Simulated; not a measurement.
Band-structure calculation, with input and output: Al₃InAs₄

Al₃InAs₄ (Cm, 8 atoms in the cell), computed with DFT, PBE, plane waves, PAW, no spin polarisation.

The structure was built on a prototype by a generator; it need not be a known phase. The geometry comes from this level: r2SCAN. Figures and captions count atoms from 1; the log counts them from 0 in places.

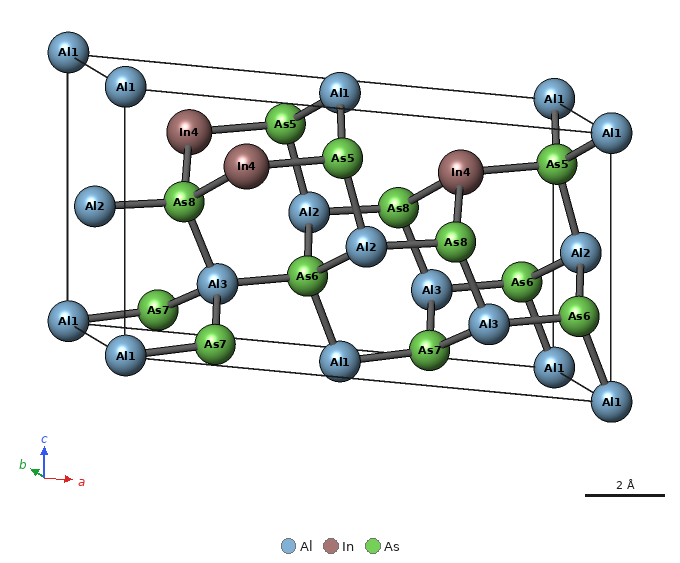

Figure 1. The structure as given in the input (ball-and-stick view of the cell 2 times as large as that of the calculation, set on its symmetry axes, seen slightly off an axis; atoms are numbered from 1 in the order of the input). Near neighbours in the crystal (not all of them lie inside the picture): Al has 4 As at 2.43 to 2.49 Å; In has 4 As at 2.60 to 2.63 Å; As has 3 Al at 2.46 to 2.48 Å and 1 In at 2.61 to 2.63 Å; As has 4 Al at 2.47 to 2.49 Å; As has 2 Al at 2.43 to 2.45 Å and 2 In at 2.60 Å.

### Results in brief

- outcome: converged
- space group (tolerance 0.01 Å): Cm (8)
- electrons treated: 82
- free energy: −26638.1756 eV
- Fermi energy: 7.395 eV
- gap on the k-point mesh: 1.22 eV
- pressure: 1.92 GPa
- largest force (length of the vector): 0.052 eV/Å
- hardware: 2 threads of AMD EPYC (Zen 3), 1656 GiB of memory available, shared host
- wall time: 33 s (CPU time 64 s)
- peak memory: 1 GiB

### Input file
```yaml
crystal:
  lattice:
    - [6.7772453518, -2.0438026672, 0.0003951542]
    - [6.7772453518, 2.0438026672, 0.0003951542]
    - [-1.2318201232, 0.0, 6.9729660729]
  atoms:
    - { symbol: Al, position: [-0.0019529644, -0.0019529644, -0.0047810763] }
    - { symbol: Al, position: [0.5024558374, 0.5024558374, 0.5050714489] }
    - { symbol: Al, position: [0.2500728166, 0.2500728166, 0.750314749] }
    - { symbol: In, position: [0.7492428661, 0.7492428661, 0.2488678976] }
    - { symbol: As, position: [0.5518550086, 0.5518550086, 0.1838888524] }
    - { symbol: As, position: [0.0651055788, 0.0651055788, 0.6886791946] }
    - { symbol: As, position: [0.8139687718, 0.8139687718, 0.9220626194] }
    - { symbol: As, position: [0.3192520853, 0.3192520853, 0.4558963145] }
kpoints:
  mp_grid: { grid: [6, 6, 4] }
  band_path:
    path:
      - [[0.0, 0.0, 0.0], [-0.2734449141522, 0.2734449141522, -3.935294843749e-18]]
      - [[0.2734449141522, 0.7265550858478, -3.557715838342e-17], [0.5, 0.5, -3.557715838342e-17], [0.0, 0.0, 0.0], [0.5, 0.5, -0.5], [0.2656402431786, 0.7343597568214, -0.5]]
      - [[-0.2656402431786, 0.2656402431786, -0.5], [-3.449682530396e-21, -2.285346482153e-21, -0.5], [0.0, 0.0, 0.0]]
      - [[-3.232121829196e-18, 0.5, -0.5], [0.0, 0.0, 0.0], [5.546424395485e-18, 0.5, -1.778857919171e-17]]
    npoints: 10
hamiltonian:
  xc: pbe
scf:
  occupations: { method: fermi_dirac, width: 0.02 }
  n_extra_bands: 6
output:
  forces: true
  stress: true
  eigenvalues: true
  write_density: true
  write_potential: true
  elf: true
  volumetric_format: npy
```

Launched with:
```bash
dft run input.yaml --threads 2 --pin off --max-ram 29491MiB --backend cpu --events-out ev --progress --plain --runs-dir out
```

### What the program printed
```
scf.n_extra_bands = 6 over 41 filled bands (N_el = 82.0): the run solves 47 bands
Engine: dft, x86_64-unknown-linux-gnu
Pseudopotentials: kind: paw
Pseudopotential: Al, paw, valence charge 3, recommended cutoff 420 eV (normal), Al.paw
Pseudopotential: In, paw, valence charge 13, recommended cutoff 420 eV (normal), In.paw
Pseudopotential: As, paw, valence charge 15, recommended cutoff 420 eV (normal), As.paw
Functional definition: PBE
  parameter kappa = 0.804
  parameter beta = 0.06672455060314922
  exchange = pbe_x(kappa = kappa, mu = beta*pi^2/3)
  correlation = pbe_c(beta = beta)
Crystal: 8 atoms, lattice volume = 193.172 Å³
Basis set: ecut = 420 eV, 3797 PW (Γ), exchange–correlation on 96×96×96 points (8 copies of the dense FFT grid, shifted against one another)
Bands: 47, of which v1, the nominal top of the filled ones, is band 41 counted from 1 (40 counted from 0)
Symmetry: 2 space group operations
Space group: Cm (ITA 8), of the structure as read, at distance tolerance 5.8e-5 Å
k-points: 47 of 144 (time reversal used)
Non-local potential: Al, projectors of the file, l = 0: 2, l = 1: 2, l = 2: 1
Non-local potential: In, projectors of the file, l = 0: 2, l = 1: 2, l = 2: 2, l = 3: 2
Non-local potential: As, projectors of the file, l = 0: 2, l = 1: 2, l = 2: 3, l = 3: 1
PAW form: soft (Blöchl's): semilocal exchange-correlation on the pseudo side does not see the compensation charge
PAW one-centre angular grid: Al, 110 points (default); XC on 64 Gauss nodes
PAW one-centre angular grid: In, 590 points (default); XC on 64 Gauss nodes
PAW one-centre angular grid: As, 590 points (default); XC on 64 Gauss nodes
Initial density: superposition of atomic densities (neutral atoms: chi_scale 0, normalization atom), corrected by the library's trained network
Initial wavefunctions: pseudopotential atomic-orbital guess
Functional: x = pbe(κ = 0.804, μ = 0.2195149727645171), c = pbe(β = 0.06672455060314922)
SCF iter   1: F=—  HF=-26638.181556 eV  |F-HF|=—  |Δ(HF+E_count)|=         —  Δρ=1.88e-3  dr2=1.76e-2  ethr=1.77e-3  ⟨swp⟩=7.8  Hψ=9015  notcnv=0
preconditioner: auto → Resta (q_TF=auto, 2.365 Å⁻¹)  ε∞=3.9  [insulator: Δε(μ)=1.229 eV  Ē_g=10.087 eV  σ=0.020 eV  W_gap=1.00  n_scr=44 (ndim 8)  ℏωp=17.3 eV  f_vac=0.022  D(μ)=0.00/eV (n_scr^D=0)  ε∞_Penn≈3.9]
SCF iter   2: F=—  HF=-26638.176378 eV  |F-HF|=—  |Δ(HF+E_count)|=   5.18e-3  Δρ=9.47e-4  dr2=4.25e-3  ethr=2.15e-5  ⟨swp⟩=2.4  Hψ=3300  notcnv=0  defer=67
SCF iter   3: F=—  HF=-26638.175493 eV  |F-HF|=—  |Δ(HF+E_count)|=   8.85e-4  Δρ=2.78e-4  dr2=2.50e-4  ethr=5.18e-6  ⟨swp⟩=2.0  Hψ=3089  notcnv=0  defer=67
SCF iter   4: F=—  HF=-26638.175478 eV  |F-HF|=—  |Δ(HF+E_count)|=   1.48e-5  Δρ=1.15e-4  dr2=4.67e-5  ethr=3.05e-7  ⟨swp⟩=2.0  Hψ=3599  notcnv=0  defer=67
SCF iter   5: F=—  HF=-26638.175564 eV  |F-HF|=—  |Δ(HF+E_count)|=   8.59e-5  Δρ=5.01e-5  dr2=7.61e-6  ethr=5.69e-8  ⟨swp⟩=2.0  Hψ=3603  notcnv=0  defer=67
SCF iter   6: F=—  HF=-26638.175573 eV  |F-HF|=—  |Δ(HF+E_count)|=   8.79e-6  Δρ=1.50e-5  dr2=5.43e-7  ethr=9.28e-9  ⟨swp⟩=2.0  Hψ=3367  notcnv=0  defer=67
SCF iter   7: F=-26638.175574 eV  HF=-26638.175574 eV  |F-HF|=3.74e-8  |Δ(HF+E_count)|=   1.04e-6  Δρ=4.17e-6  dr2=3.81e-8  ethr=1.22e-10  ⟨swp⟩=14.4  Hψ=15595  notcnv=0
SCF 1 converged in 7 iterations: F = -26638.175574 eV  dr2 = 3.81e-8
  Residual-converged pass: ⟨swp⟩=1.0  Hψ=2397  notcnv=0  max |occ|·‖R‖ = 7.0e-9 eV (tolerance 1.0e-8 eV)  dr2=3.81e-8  dr2_onsite=2.64e-8  max |Δocc| = 1.2e-22
  greatest PAW one-centre occupation: 0.999 electrons in one spin orbital (limit 2), on the As atom at site 7 (counted from 0), in its partial waves of l = 2
```

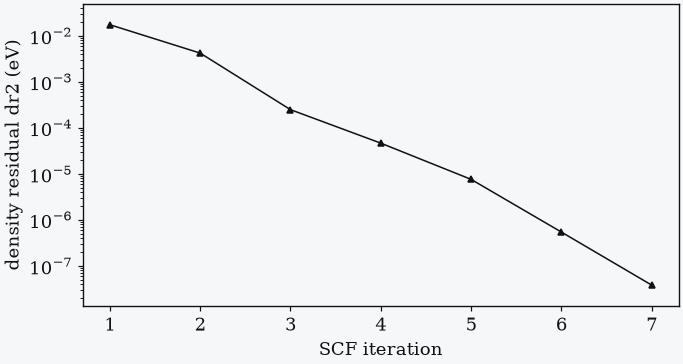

Figure 2. Convergence of the self-consistent field: density residual dr2 against the SCF iteration. The residual falls at every step.

```
NSCF: frozen V_eff on 94 k-points
SCF converged after 7 iterations
Free energy (F): -26638.175574 eV
Harris-Foulkes:  -26638.175574 eV  (|F-HF|=3.74e-8)
Internal energy: -26638.175574 eV  (E = F + TS)
E sigma→0 (E₀):  -26638.175574 eV
Fermi energy:    7.395157 eV
--- Per-component energies (eV) ---
  E_band       = -1122.770426
  E_kinetic    = 726.050078
  E_local      = -9850.011409  (includes V_loc(G=0)·N_el)
  E_nonlocal   = -2283.292773
  E_hartree    = 5088.768886
  E_xc         = -651.265357
  E_vxc        = -503.234138  (∫ρ·V_xc dr)
  E_paw        = -12900.017667  (= ΣΔE_a)
  E_vpaw       = 610.172934  (= ΣTr[D̂ρ^β])
  E_aug_tail   = 0.000054  (compensation charges beyond the density's cutoff)
  E_ewald      = -6768.407386
  E_smearing   = -0.000000  (= −TS)
  E_closure    = 0.000000  (closes the sum)
  Σ components = -26638.175574   (vs F -26638.175574, Δ=0.00e0)
--- Forces (eV/Å), atoms counted from 1 ---
  atom   1  Al     0.01814169     0.00000000    -0.00733135
  atom   2  Al     0.02188328     0.00000000     0.01395618
  atom   3  Al    -0.02284920     0.00000000     0.01207081
  atom   4  In    -0.01575065     0.00000000    -0.01390095
  atom   5  As    -0.04641080     0.00000000    -0.00878600
  atom   6  As    -0.00561741     0.00000000    -0.00041260
  atom   7  As     0.01908697     0.00000000    -0.03719533
  atom   8  As     0.03151995     0.00000000     0.04160214
  max |Σ_I F_I| component: 3.84e-6 eV/Å
--- Stress (GPa, compression-positive) ---
        1.923129       0.000000       0.003104
        0.000000       1.932436       0.000000
        0.003083       0.000000       1.905856
  P = ⅓ Tr σ = 1.9205 GPa (19.205 kbar)
--- Band table (eV; the first three rows and the last of 47) ---
  k-point 0: bands = ["-27.9257", "-27.9143", "-27.9140", "-27.8990", "-27.8980", "-27.8715", "-27.8697", "-27.8688", "-27.8611", "-27.8610", "-27.8408", "-27.8287", "-27.8279", "-27.8099", "-27.8096", "-27.7986", "-27.7933", "-27.7796", "-27.7724", "-27.7723", "-7.4489", "-7.3958", "-7.3433", "-7.2667", "-7.2542", "-5.1194", "-3.7212", "-3.5497", "-3.4148", "1.0948", "1.5634", "1.6101", "3.9498", "3.9971", "4.9195", "5.0468", "5.7802", "5.8337", "6.6226", "6.6895", "6.7853", "8.0033", "8.4385", "9.0014", "9.3966", "10.8131", "10.8231"]
  k-point 1: bands = ["-27.9257", "-27.9143", "-27.9140", "-27.8990", "-27.8980", "-27.8715", "-27.8697", "-27.8688", "-27.8611", "-27.8610", "-27.8408", "-27.8287", "-27.8279", "-27.8099", "-27.8096", "-27.7986", "-27.7933", "-27.7796", "-27.7724", "-27.7723", "-7.4505", "-7.3946", "-7.3434", "-7.2667", "-7.2543", "-4.9789", "-4.0182", "-3.6343", "-3.2768", "1.2226", "1.4779", "2.3796", "3.3079", "4.7892", "4.9206", "4.9749", "5.2089", "5.4223", "5.6873", "6.4237", "6.5018", "9.0032", "9.0497", "9.2721", "9.6596", "10.5707", "10.9013"]
  k-point 2: bands = ["-27.9257", "-27.9143", "-27.9140", "-27.8990", "-27.8980", "-27.8715", "-27.8697", "-27.8688", "-27.8611", "-27.8610", "-27.8408", "-27.8287", "-27.8279", "-27.8099", "-27.8096", "-27.7986", "-27.7933", "-27.7796", "-27.7724", "-27.7723", "-7.4521", "-7.3935", "-7.3434", "-7.2666", "-7.2543", "-4.6086", "-4.5532", "-3.4815", "-3.3685", "1.4227", "1.5408", "3.4889", "3.5435", "3.6622", "3.9394", "5.1175", "5.3017", "5.6253", "5.7376", "5.8580", "6.1372", "9.1905", "9.4822", "9.7161", "9.9408", "10.4341", "10.5066"]
  k-point 46: bands = ["-27.9257", "-27.9143", "-27.9140", "-27.8990", "-27.8980", "-27.8715", "-27.8697", "-27.8688", "-27.8611", "-27.8610", "-27.8408", "-27.8287", "-27.8279", "-27.8099", "-27.8096", "-27.7986", "-27.7933", "-27.7796", "-27.7724", "-27.7723", "-7.4511", "-7.3949", "-7.3434", "-7.2669", "-7.2541", "-4.2642", "-4.2430", "-3.9220", "-3.8947", "2.1439", "2.4717", "2.6301", "2.7926", "4.6218", "4.7255", "4.8741", "4.9423", "5.1340", "5.2201", "5.9630", "6.4479", "8.9707", "9.1434", "9.5568", "9.6939", "10.1252", "10.4325"]
```

### File rho_z.tsv
```
# z_ang	rho[e/angstrom^3]
# format = dft-planar-average/11
# lattice	6.777245352	-2.043802667	0.000395154
# lattice	6.777245352	2.043802667	0.000395154
# lattice	-1.231820123	0.000000000	6.972966073
# sites	8
# site	13	-0.020582012	0.000000000	-0.033339826
# site	13	6.188375803	0.000000000	3.522243173
# site	13	2.465356861	0.000000000	5.232116923
# site	49	9.849044979	0.000000000	1.735939540
# site	33	7.253595595	0.000000000	1.282686865
# site	33	0.034144072	0.000000000	4.802188113
# site	33	9.897116861	0.000000000	6.430154649
# site	33	3.765717168	0.000000000	3.179201841
0.000000	2.265413e-1
0.147519	1.807044e-1
0.295039	1.691989e-1
0.442558	1.744468e-1
0.590078	1.954254e-1
0.737597	2.485326e-1
0.885117	3.627974e-1
1.032636	5.500373e-1
1.180156	7.571819e-1
1.327675	8.813572e-1
1.475195	8.705501e-1
1.622714	7.717126e-1
1.770234	6.546884e-1
1.917753	5.437865e-1
2.065273	4.372423e-1
2.212792	3.413273e-1
2.360312	2.701438e-1
2.507831	2.364387e-1
2.655351	2.528997e-1
2.802870	3.360388e-1
2.950389	4.851813e-1
3.097909	6.395393e-1
3.245428	6.942886e-1
3.392948	6.043036e-1
3.540467	4.385356e-1
3.687987	2.981063e-1
3.835506	2.237883e-1
3.983026	2.000684e-1
4.130545	2.049907e-1
4.278065	2.381028e-1
4.425584	3.201925e-1
4.573104	4.640436e-1
4.720623	6.248768e-1
4.868143	7.014564e-1
5.015662	6.319420e-1
5.163182	4.689039e-1
5.310701	3.168887e-1
5.458221	2.298271e-1
5.605740	1.985807e-1
5.753259	1.991846e-1
5.900779	2.263593e-1
6.048298	2.977166e-1
6.195818	4.310996e-1
6.343337	5.958656e-1
6.490857	6.965766e-1
6.638376	6.538380e-1
6.785896	4.978416e-1
6.933415	3.324731e-1
```

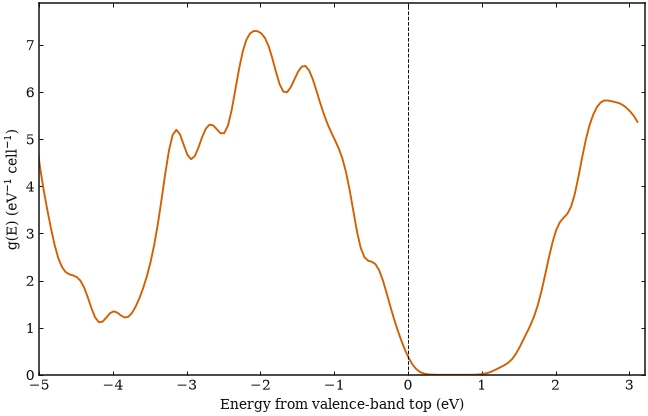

Figure 3. Density of states (the curve is built from the levels of the k mesh with Gaussians 0.3 eV wide, which also blur the band edges), with energies from the valence-band top. There is a gap of 1.22 eV on the k-point mesh. Small ripples come from the finite k-point mesh.

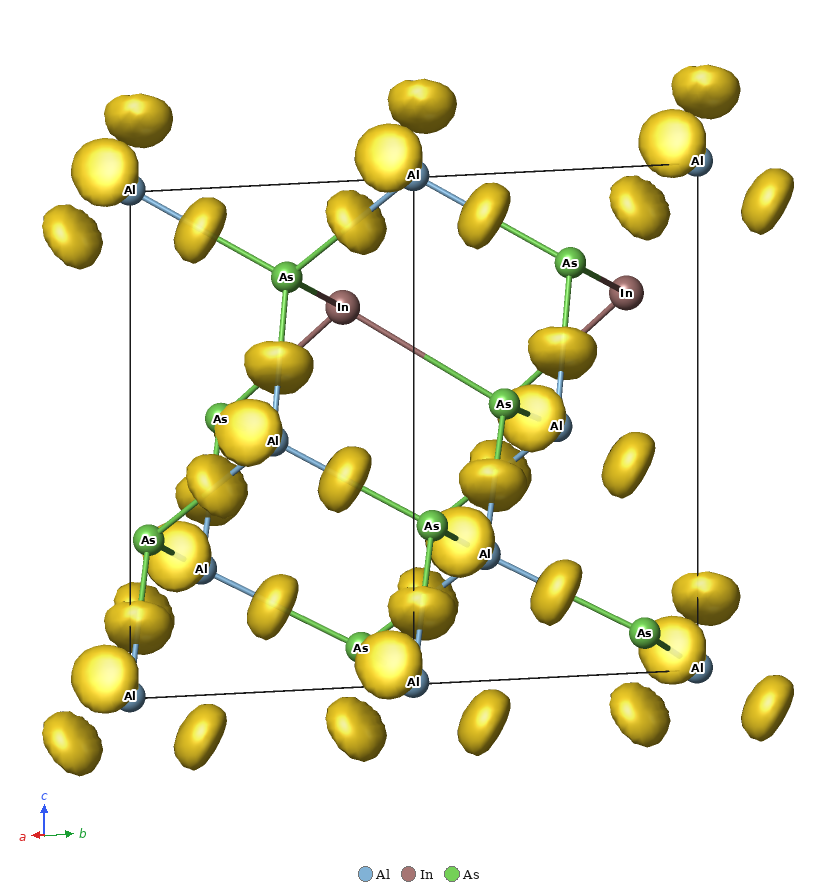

Figure 4. Isosurface of the ELF at 0.85 (yellow), seen along [110]. Core shells and regions of very low density are left out. Sticks mark near contacts. The outline is the cell set on symmetry axes. Along the contacts the grid gives the following. Al–As (2.43 Å): the ELF peaks at about 0.90 between the atoms, which marks localised, shared-pair bonding. The fields are those of the smooth PAW valence density.

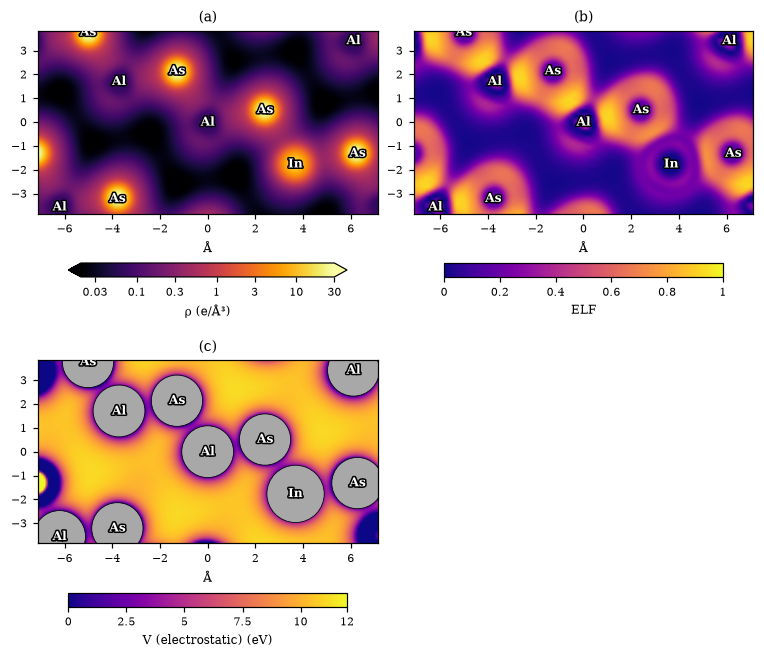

Figure 5. (a) valence charge density (pseudo); (b) electron localisation function; (c) electrostatic potential energy of an electron on the (010) plane of the conventional cell. Grey discs, where drawn, cover atomic cores. Atoms in the plane: Al, In and As. Al–As (2.46 Å): the density is about 0.48 e/Å³ at the midpoint; the ELF peaks at about 0.90 between the atoms, as expected for localised, shared-pair bonding. In–As (2.61 Å): the density is about 0.42 e/Å³ at the midpoint; the ELF is about 0.55 at the midpoint. Al–As (2.49 Å): ρ at the midpoint is about 0.45 e/Å³; the ELF peaks at about 0.90 between the atoms (a covalent bond). Away from the nuclei the density in this plane falls to 0.02 e/Å³ at its lowest. Outside the cores the potential energy rises away from the atoms and is highest about 2.4 Å from the nearest atoms; outside the discs it spans about 11 eV, and its zero is arbitrary.
